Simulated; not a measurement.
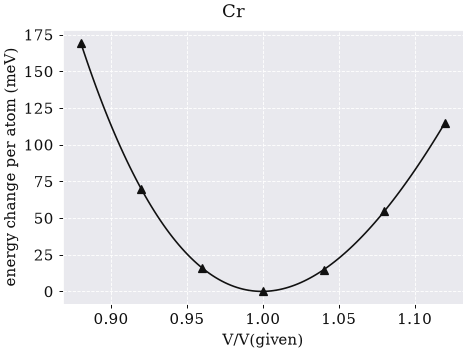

The picture above shows the energy change per atom against V/V(given) for Cr, space group P6_3/mmc (No. 194).

Starting cell:
```
Cr
1.0
     2.44436    0.00000    0.00000
    -1.22218    2.11688    0.00000
     0.00000    0.00000    8.61370
Cr
4
Cartesian
  -1.2222 2.1169 0.0000
  -1.2222 2.1169 4.3069
  0.0000 1.4113 2.1534
  1.2222 0.7056 6.4603
```

Computed with an electronic-structure code: plane-wave DFT, scalar-relativistic PAW made under PBE with cores redone for the functional, no dispersion; the given relaxed cell is scaled uniformly, energy at zero smearing counts from the unscaled cell, pressure at the given Fermi-Dirac smearing is positive in compression. Level: LDA, spin-polarised. The state reached is without moments.

- wave cutoff: 420 eV
- smearing width: 0.05 eV
- k mesh: 17×17×4

V(given) is 11.14 Å³/atom.

This calculation gives: equilibrium volume 11.14 Å³/atom and bulk modulus 276 GPa.

Now the level changes from LDA to RPBE, each curve being scaled from that level's own relaxed cell. The second calculation uses k mesh 16×16×4. Predict the effect.

The equilibrium volume rises from 11.14 to 12.15 Å³/atom (+9.1 %) and the bulk modulus falls from 276 to 223 GPa (−19 %). As usual, the local density approximation binds more tightly than this gradient-corrected functional.

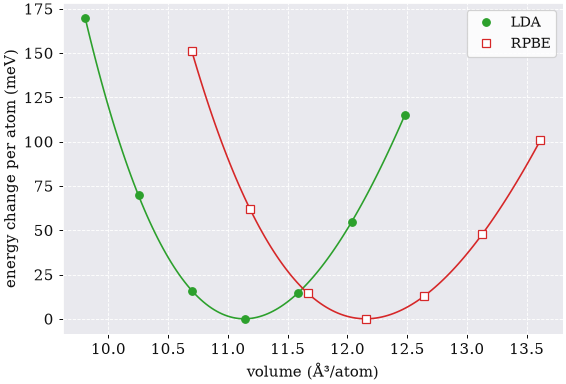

The two results together.

For both, limits of the calculation: search for a lower magnetic state is off.

V0 and the bulk modulus come from third-order Birch–Murnaghan fits.

Time and hardware: 14 timed runs behind this (inputs of 4 atoms) took 11 to 29 s of wall time each (median 18 s), on 2 threads of Arm Neoverse V2 (where recorded). Some hosts were shared with other jobs. The program was a development build.
